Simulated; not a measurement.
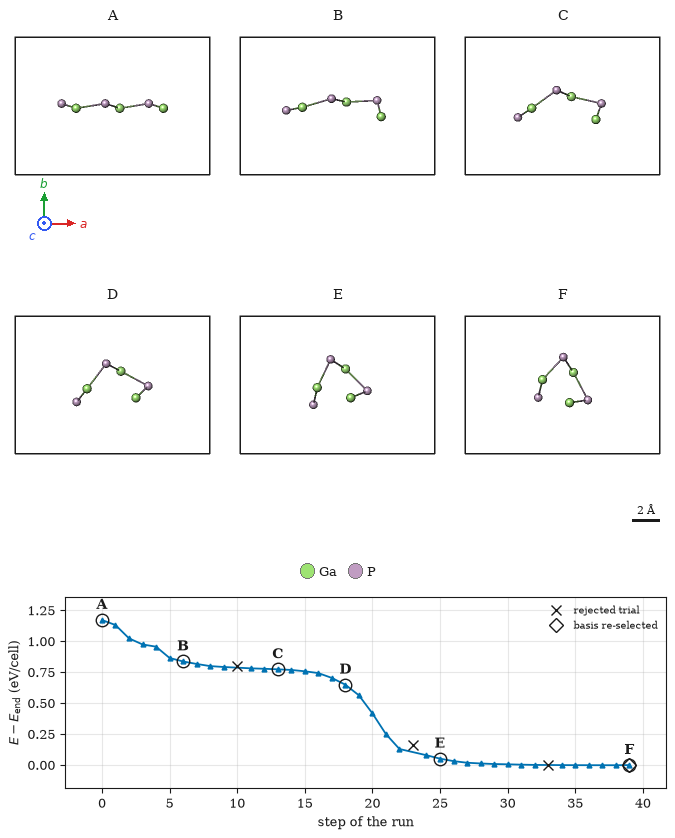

Frames of a relaxation of a wire of composition GaP, marked on the history of the run. A ball-and-stick model of the 2 repeat of the cell, with the vacuum cut short, seen along the c axis.

Case: zigzag ribbon, 3 formula units a period, edge spins opposed.

These are results of DFT PBEsol, scalar-relativistic, plane waves, PAW, not measurements.

Input
```yaml
crystal:
  lattice:
    - [16.8, 0.0, 0.0]
    - [0.0, 9.7, 0.0]
    - [0.0, 0.0, 3.8580479786]
  atoms:
    - { symbol: Ga, position: [0.3342674822, 0.4812569252, 0.0] }
    - { symbol: Ga, position: [0.5331465036, 0.4812569252, 0.5] }
    - { symbol: Ga, position: [0.7320255249, 0.4812569252, 0.0], spin: -1.0 }
    - { symbol: P, position: [0.2679744751, 0.5187430748, 0.5], spin: 1.0 }
    - { symbol: P, position: [0.4668534964, 0.5187430748, 0.0] }
    - { symbol: P, position: [0.6657325178, 0.5187430748, 0.5] }
basis:
  ecutwfc: 420
kpoints:
  mp_grid: { grid: [1, 1, 14] }
hamiltonian:
  xc: pbesol
scf:
  occupations: { method: gaussian, width: 0.05 }
output:
  forces: true
  stress: true
  eigenvalues: true
  populations: true
  write_density: true
  write_potential: true
  elf: true
  volumetric_format: npy
magnetization:
  spin_polarized: true
relax:
  adjacent_minimum: "off"
  f_tol: 0.02
  max_steps: 45
  cell: { fix: [a, b, alpha, beta, gamma], stress_tol: 0.03 }
```

Launched with:
```bash
dft run input.yaml --threads 4 --pin off --max-ram 11264MiB --backend cpu --events-out ev --progress --plain --runs-dir out
```

**Describe the path.**

After 35 accepted moves (39 points after the start) the energy has fallen by 1.173 eV per cell of the calculation. The largest force component goes from 0.58 to 0.011 eV/Å. The line search rejected the trial steps at points 10, 23, 33 of the run, counted from 0. The SCF was repeated once at an unchanged geometry on a basis and grid sized afresh for the cell, which shifted the energy by 1.1 meV per cell of the calculation at most. Ga3 moves most relative to the layer's centre: 3.56 Å. Largest moves by element: Ga 3.56 Å, P 2.34 Å. Along the periodic axis the drawn cell goes c 7.716 → 7.373 Å (−4.4 %). Some distances before and after: Ga2–P6 2.257 → 2.386 Å, Ga1–P5 2.257 → 2.357 Å, Ga3–P6 2.257 → 2.326 Å, Ga1–P4 2.257 → 2.318 Å. Bond angles that change, for instance: Ga2–P6–Ga3 117.5° → 78.3°, Ga1–P5–Ga2 117.5° → 81.5°, P4–Ga1–P4 117.5° → 105.4°. The program noted that the starting moments weren't kept. The run may lie on a higher electronic state than the lowest, so the end point isn't shown to be the ground-state structure. Energy changes below include the shifts from bases selected anew. From step 0 to 6: Ga3 moves most (0.85 Å), energy −0.335 eV per cell of the calculation. From step 6 to 13: Ga3 moves most (0.82 Å), energy −63.6 meV per cell of the calculation. From step 13 to 18: Ga and P atoms move most (0.79 Å), energy −0.124 eV per cell of the calculation. From step 18 to 25: P4 moves most (0.93 Å), energy −0.598 eV per cell of the calculation. From step 25 to 39: P6 moves most (0.78 Å), energy −52.1 meV per cell of the calculation.

The PBEsol cell relaxation behind this (6 atoms in its input) took 18 min of wall time on 4 threads of Arm Neoverse V1, with a peak memory of 1.4 GiB. The host was shared with other jobs. The program was a development build.
